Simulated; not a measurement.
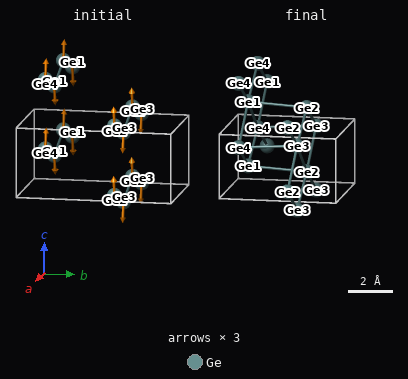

The structure of a crystal of Ge (built on the N_62 type) (coarse preliminary run) before (left) and after (right) a relaxation, at one scale. The orange arrows give the displacements (the part carried along by the change of the cell is left out), magnified 3 times.

Style: ball-and-stick. Shown: the cell of the calculation, repeated 2 × 1 × 2 with one cell outlined, slightly off an axis.

Case: N type (Pnma, No. 62).

All numbers below come from DFT PBE, scalar-relativistic, plane waves, PAW. Settings: plane-wave cutoff 420 eV; k-point mesh 4 × 4 × 6; occupations gaussian; smearing width 0.1 eV; no spin polarisation; cell and atoms relaxed; force threshold 0.04 eV/Å; at most 70 steps.

> What changed between the two?

The largest moves relative to the cell, 0.33 Å, are those of Ge1, Ge2, Ge3 and Ge4. Ge4 goes roughly along +c. Cell: a 4.412 → 4.661 Å (+5.6 %), b 7.314 → 5.515 Å (−24.6 %), c 3.290 → 3.040 Å (−7.6 %). Volume −26.4 %. Some distances before and after: Ge1–Ge2 3.768 → 2.764 Å, Ge1–Ge4 3.358 → 2.883 Å, Ge1–Ge4 (another image) 2.333 → 2.690 Å. New near contacts form: Ge1–Ge2 (3.77 → 2.76 Å), Ge3–Ge4 (3.77 → 2.76 Å). Among the angles between lasting bonds that change: Ge4–Ge1–Ge4 142.1° → 120.1°. The space group stays Pnma (No. 62). The energy falls by 656 meV per atom in 7 accepted moves (8 points after the start). Largest force component: 1.3 eV/Å at the start, 0.024 eV/Å at the end. Pressure: 2.48 GPa at the start and 0.10 GPa at the end. At 1 point the geometry stayed and the basis and grid were re-selected for the new cell (energy shift of 0.7 meV per atom at most each time). The run took about 25 core-seconds on a shared host.
